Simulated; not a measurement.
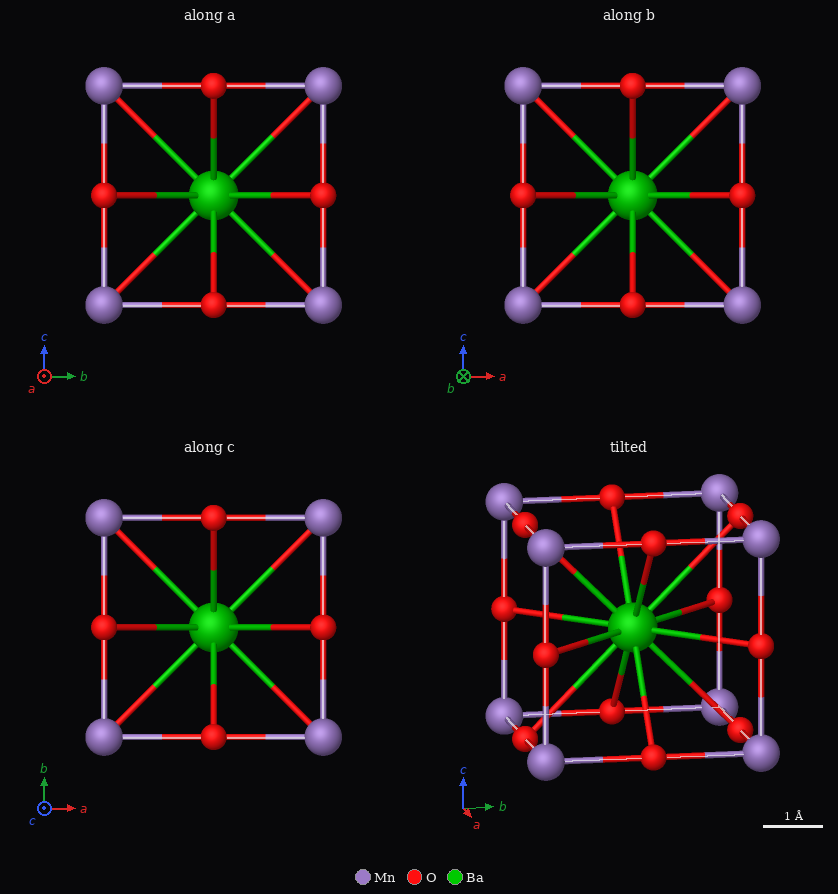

Ball-and-stick representation of a periodic structure, projected along the a axis, along the b axis, along the c axis and slightly off an axis. The edges of the conventional unit cell are marked.

Lattice parameters: a = 3.7780 Å, b = 3.7780 Å, c = 3.7780 Å, α = 90.000°, β = 90.000°, γ = 90.000°.

From the views, write a CIF with its space group and independent sites.

Answer.
```cif
data_structure
_symmetry_space_group_name_H-M 'P m -3 m'
_symmetry_Int_Tables_number 221
_cell_length_a 3.7780
_cell_length_b 3.7780
_cell_length_c 3.7780
_cell_angle_alpha 90.000
_cell_angle_beta 90.000
_cell_angle_gamma 90.000
_cell_volume 53.93
loop_
_atom_site_label
_atom_site_type_symbol
_atom_site_symmetry_multiplicity
_atom_site_Wyckoff_symbol
_atom_site_fract_x
_atom_site_fract_y
_atom_site_fract_z
_atom_site_occupancy
Mn1 Mn 1 a 0.0000 0.0000 0.0000 1
O1 O 3 d 0.5000 0.0000 0.0000 1
Ba1 Ba 1 b 0.5000 0.5000 0.5000 1
```

Note that this is a generated cell, made by putting these elements into a known structure type (the compound may or may not exist in this form), and that it hasn't been relaxed. An electronic-structure calculation with the program was run on it.

At this level of theory the cell isn't at rest (compressed, at 23 GPa), so its distances can differ from those at equilibrium, the more so the softer the solid.

Timing: the run behind this (5 atoms in its input) took 53 s of wall time on one thread (processor not recorded). The program was a development build.
